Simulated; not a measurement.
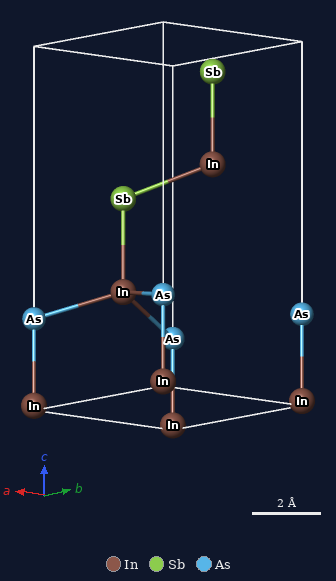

Lattice vibrations of solid In3Sb2As (a generated structure), space group P3m1 (No. 156), at the zone centre. The picture is a ball-and-stick view of the cell of the calculation, seen from a free direction.

All numbers below come from an electronic-structure code, DFT PBE, scalar-relativistic, plane waves, PAW.

Input
```yaml
crystal:
  lattice:
    - [4.5912149247, 0.0, 0.0]
    - [-2.2956074623, 3.9761087591, 0.0]
    - [0.0, 0.0, 11.2448941935]
  atoms:
    - { symbol: In, position: [0.0, 0.0, 0.0125779936] }
    - { symbol: In, position: [0.3333333333, 0.6666666667, 0.6672759342] }
    - { symbol: In, position: [0.6666666667, 0.3333333333, 0.3205490836] }
    - { symbol: Sb, position: [0.3333333333, 0.6666666667, 0.9217549669] }
    - { symbol: Sb, position: [0.6666666667, 0.3333333333, 0.5768704102] }
    - { symbol: As, position: [0.0, 0.0, 0.2509706114] }
basis:
  ecutwfc: 420
kpoints:
  mp_grid: { grid: [12, 12, 4] }
hamiltonian:
  xc: pbe
scf:
  occupations: { method: fermi_dirac, width: 0.15 }
output:
  eigenvalues: true
phonons:
  method: dfpt
  eigenvectors: true
  qmesh: [2, 2, 1]
  temperatures: { t_max: 1000, t_step: 100 }
  qpath:
    path:
      - [[0.0, 0.0, 0.0], [0.5, 0.0, 0.0], [0.33333333, 0.33333333, 0.0], [0.0, 0.0, 0.0], [0.0, 0.0, 0.5], [0.5, 0.0, 0.5], [0.33333333, 0.33333333, 0.5], [0.0, 0.0, 0.5]]
      - [[0.5, 0.0, 0.5], [0.5, 0.0, 0.0]]
      - [[0.33333333, 0.33333333, 0.5], [0.33333333, 0.33333333, 0.0]]
    npoints: 8
```

Launched with:
```bash
dft run input.yaml --threads 4 --pin off --max-ram 8192MiB --backend cpu --events-out ev --progress --plain --runs-dir out
```

The frequencies depend somewhat on the k-mesh and the smearing.

Question: Give the spectrum at this point.

Answer: The calculation's cell holds 6 atoms, so there are 15 optical modes, in 10 levels. The optical modes span 5E + 5A₁. No level is unstable.

| level | symmetry | frequency (cm⁻¹) | activity |
| --- | --- | --- | --- |
| 1 | E | 31 | infrared- and Raman-active |
| 2 | E | 36 | infrared- and Raman-active |
| 3 | A₁ | 97 | infrared- and Raman-active |
| 4 | A₁ | 103 | infrared- and Raman-active |
| 5 | A₁ | 157 | infrared- and Raman-active |
| 6 | A₁ | 165 | infrared- and Raman-active |
| 7 | E | 167 | infrared- and Raman-active |
| 8 | E | 169 | infrared- and Raman-active |
| 9 | E | 174 | infrared- and Raman-active |
| 10 | A₁ | 192 | infrared- and Raman-active |

In this calculation the crystal has no gap, so free carriers would screen its infrared response.

The modes drawn as arrows (one member of each degenerate set), 6 of the levels:

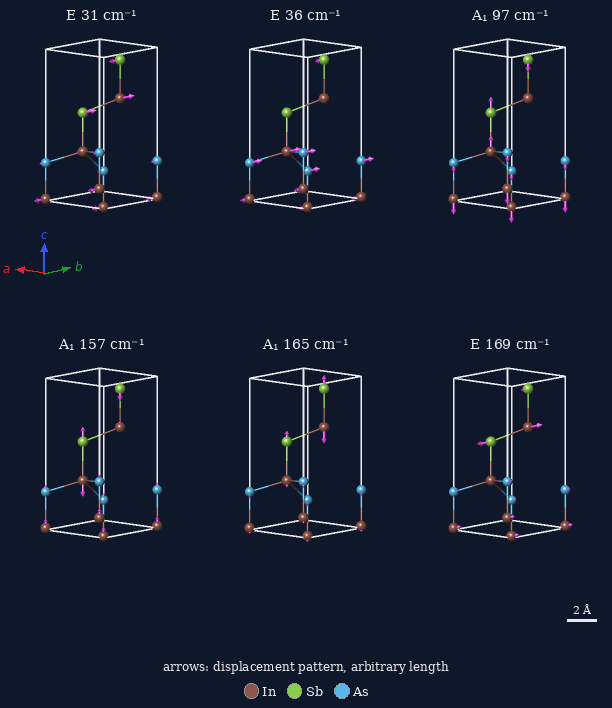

Cost: the PBE phonon run behind this took 19 min (wall time) on 4 threads of Intel Xeon Platinum 8375C (Ice Lake), with a peak memory of 4.6 GiB. The host was shared with other jobs. The program was a development build.
